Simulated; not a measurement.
SrSi

```
CELL_PARAMETERS angstrom
3.46216 0.00000 0.00000
0.00000 3.46216 0.00000
0.00000 0.00000 4.43206
ATOMIC_POSITIONS crystal
Sr 0.50000 0.50000 0.50000
Si 0.00000 0.00000 0.00000
```

Space group P4/mmm; started from the CuAu (L1_0)_123 prototype, which need not be the ambient phase.

All numbers below come from an electronic-structure code, DFT PBE, scalar-relativistic, plane waves, PAW.

What will maps of the valence pseudo-density and electron localisation function show?

Sr–Si (3.30 Å): ρ at the midpoint is about 0.12 e/Å³; the ELF peaks at about 0.85 in the valence shell of Si, 1.0 Å from its nucleus, and drops to about 0.10 between the two atoms.

Metal or insulator at this level of theory?

It has no gap at the Fermi level at this level of theory.

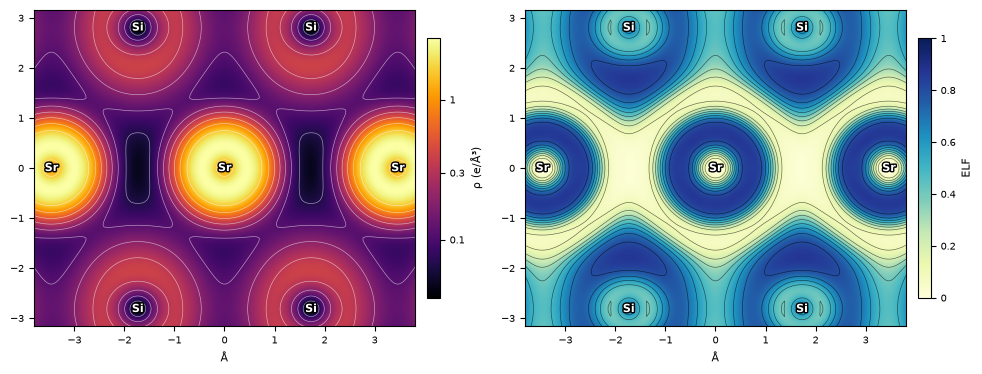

Computed valence pseudo-density and electron localisation function on the (101̄) plane of the conventional cell, in this order. 

The density is the valence pseudo-density of a PAW calculation; it isn't the true density close to the nuclei.

Run time: the PBE cell relaxation behind this (2 atoms in its input) took 51 s of wall time on one thread of Arm Neoverse V2, with a peak memory of 0.48 GiB. Command: `dft run input.yaml --threads 1 --pin off --max-ram 2560MiB --backend cpu --events-out ev --progress --plain --runs-dir out`. The host was shared, and the program was a development build.
